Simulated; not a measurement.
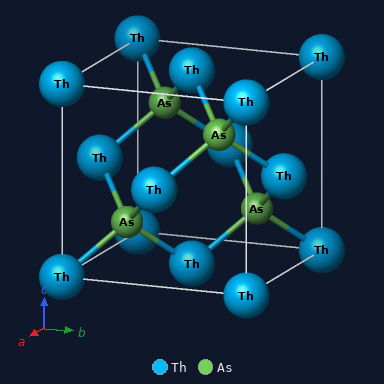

System: ThAs, space group F-43m (No. 216) (cell built by us, not taken from a database). The picture shows the conventional cell.

Structure:
```
Th As
1.0
     0.00000    3.25516    3.25516
     3.25516    0.00000    3.25516
     3.25516    3.25516    0.00000
Th As
1 1
Direct
  0.00000 0.00000 0.00000
  0.25000 0.25000 0.25000
```

One of the inputs:
```
crystal:
  lattice:
    - [0.0, 3.2551574228, 3.2551574228]
    - [3.2551574228, 0.0, 3.2551574228]
    - [3.2551574228, 3.2551574228, 0.0]
  atoms:
    - { symbol: Th, position: [0.0, 0.0, 0.0] }
    - { symbol: As, position: [0.25, 0.25, 0.25] }
basis:
  ecutwfc: 420
  ecutrho_ratio: 4
kpoints:
  mp_grid: { grid: [8, 8, 8] }
  band_path:
    path:
      - [[0.0, 0.0, 0.0], [-0.5, -0.5, 0.0], [-0.375, -0.375, 0.25]]
      - [[-0.375, 0.0, 0.375], [0.0, 0.0, 0.0], [0.0, 0.0, 0.5], [-0.5, -0.25, 0.25], [-0.5, -0.5, 0.0]]
    npoints: 14
hamiltonian:
  xc: lda
scf:
  occupations: { method: gaussian, width: 0.05 }
  n_extra_bands: 12
output:
  forces: true
  stress: true
  eigenvalues: true
  populations: true
  hubbard: { sites: [{ species: Th, l: f }] }
  dos: { projected: true, de: 0.02, nscf_kmesh: { grid: [12, 12, 12] } }
  bader: false
  write_density: true
  write_potential: true
  elf: true
  volumetric_format: npy
```

Launched with:
```bash
dft run input.yaml --threads 4 --pin off --max-ram 4096MiB --backend cpu --events-out ev --progress --plain --runs-dir out
```

How it was computed, with an electronic-structure code: plane-wave density functional theory, PAW datasets, Gaussian smearing 0.05 eV: equation of state, the given cell scaled in volume with shape and atoms relaxed at each volume (as far as symmetry leaves them free); third-order Birch-Murnaghan fit. Level: LDA, no spin polarisation.

PAW set soft_2; wave cutoff 420 eV; k mesh 8×8×8.

V(given) is 34.49 Å³/atom.

Predict the energy above the given cell and pressure against V/V(given). The V/V(given) takes the values 0.96, 0.98, 1.00, 1.02, 1.04.

A third-order Birch–Murnaghan fit gives V0 = 34.49 Å³/atom, B0 = 69 GPa and B′ = 4.0. The energy above the given cell is 12.74 meV/atom at V/V(given) 0.96 and 11.12 meV/atom at 1.04; the lowest computed point is at V/V(given) 1.00 (0.00 meV/atom), and no other minimum shows. The pressure falls from 3.057 GPa at V/V(given) 0.96 to −2.498 GPa at 1.04, and changes sign near 1.00. The solid is metallic at every point.

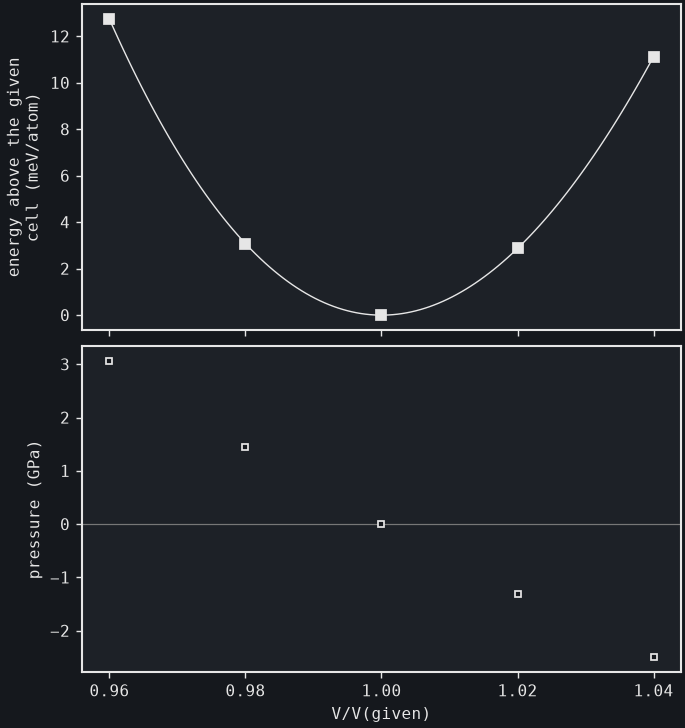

Run times: 5 of the runs behind this (LDA single point; inputs of 2 atoms) needed 1.7 to 10 s of wall time each (median 1.8 s), on 4 threads of Arm Neoverse N1. The hosts were shared, and the program was a development build.
